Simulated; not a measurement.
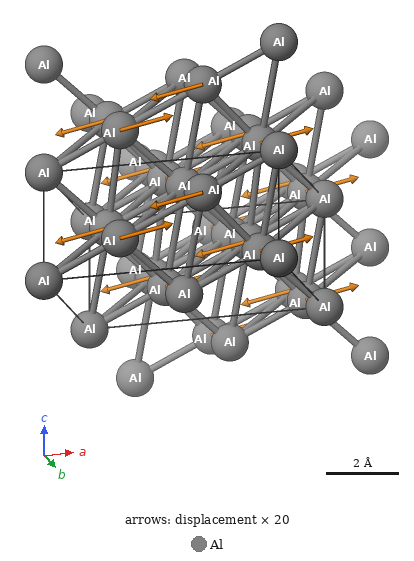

A relaxation of crystalline Al (built on the Te_12 type) (coarse preliminary run). The starting structure is drawn; orange arrows show the displacements (the part carried along by the change of the cell is left out), 20 times their true length.

Style: ball-and-stick. Shown: the conventional cell (2 times the calculation's cell), repeated 1 × 2 × 2 with one cell outlined, from a free direction. Lengths and directions refer to the drawn axes.

Case: Te type (C2/m, No. 12).

The calculation used DFT PBE, scalar-relativistic, plane waves, PAW. Set-up: plane-wave cutoff 420 eV; k-point mesh 6 × 6 × 6; occupations gaussian; smearing width 0.1 eV; no spin polarisation; cell and atoms relaxed; force threshold 0.04 eV/Å; at most 70 steps.

> Describe the change and its energy.

The largest moves relative to the cell, 0.080 Å, are those of Al atoms. The drawn cell changes as follows: a 6.974 → 8.980 Å (+28.8 %), b 3.906 → 4.051 Å (+3.7 %), c 3.261 → 2.840 Å (−12.9 %), β 91.9° → 106.9°; the volume changes by +11.3 %. Some distances before and after: Al–Al 3.261 → 2.840 Å, Al–Al 2.464 → 2.865 Å, Al–Al 2.502 → 2.839 Å, Al–Al 2.555 → 2.839 Å. Bond angles that change, for instance: Al–Al–Al 79.0° → 60.6°, Al–Al–Al 101.1° → 119.4°, Al–Al–Al 105.5° → 119.4°. The space group, which depends on the tolerance, stays C2/m (No. 12). Over 13 accepted moves (16 points after the start) the energy falls by 451 meV per atom. The largest force component goes from 0.92 to 0.00028 eV/Å. The pressure goes from 22.48 to 0.02 GPa. The line search rejected the trial step at point 9 of the run, counted from 0. The SCF was repeated twice at an unchanged geometry on a basis and grid sized afresh for the cell, which shifted the energy by 16.3 meV per atom at most.

Cost: the PBE cell relaxation behind this (3 atoms in its input) needed 23 s on one thread (processor not recorded). The program was a development build.
